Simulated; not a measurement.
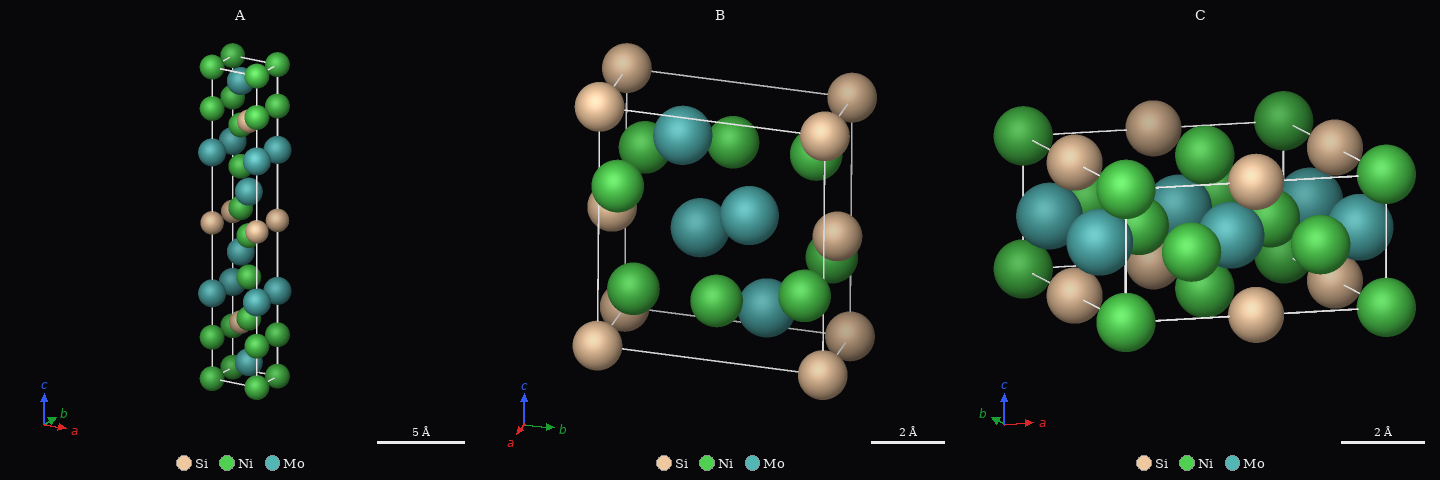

Three structures of SiNi3Mo2, each relaxed to rest (conventional cells in solid outline, small ones repeated, each panel with its own scale). Method: DFT PBE, scalar-relativistic, plane waves, PAW, without spin polarisation (spin-restricted runs, not always the ground states).

Question: What are the structures shown?

Answer: A: 18 atoms a cell on a rhombohedral (trigonal R) lattice, R-3m; B: 12 atoms a cell on a primitive triclinic lattice, P-1; C: 12 atoms a cell on a base-centred orthorhombic lattice, Cmmm.

Question: Rank them by energy, lowest first.

Answer: B, then A (+24 meV/atom) and C (+410 meV/atom), energies at zero smearing.

Question: Collect the results in a table.

Answer:
| panel | structure | E − E(lowest) (meV/atom) | volume (Å³/atom) | gap (eV) |
| --- | --- | --- | --- | --- |
| B | P-1 | 0 | 13.4 | metal |
| A | R-3m | 24 | 13.3 | metal |
| C | Cmmm | 410 | 14.4 | metal |

Some of these may be structure types tried for this composition rather than known phases, and the most stable form need not be among them. Gaps are taken on the k-mesh or band path of each run.

Timing: 3 timed runs behind this (PBE cell relaxation; inputs of 6 to 12 atoms) took 47 s to 4.7 min of wall time each, on 4 threads of Arm Neoverse V2 or Intel Xeon 6975P-C (Granite Rapids). Launch command: `dft run input.yaml --threads 4 --pin off --max-ram 8192MiB --backend cpu --events-out ev --progress --plain --runs-dir out`. The hosts were shared, and the program was a development build.
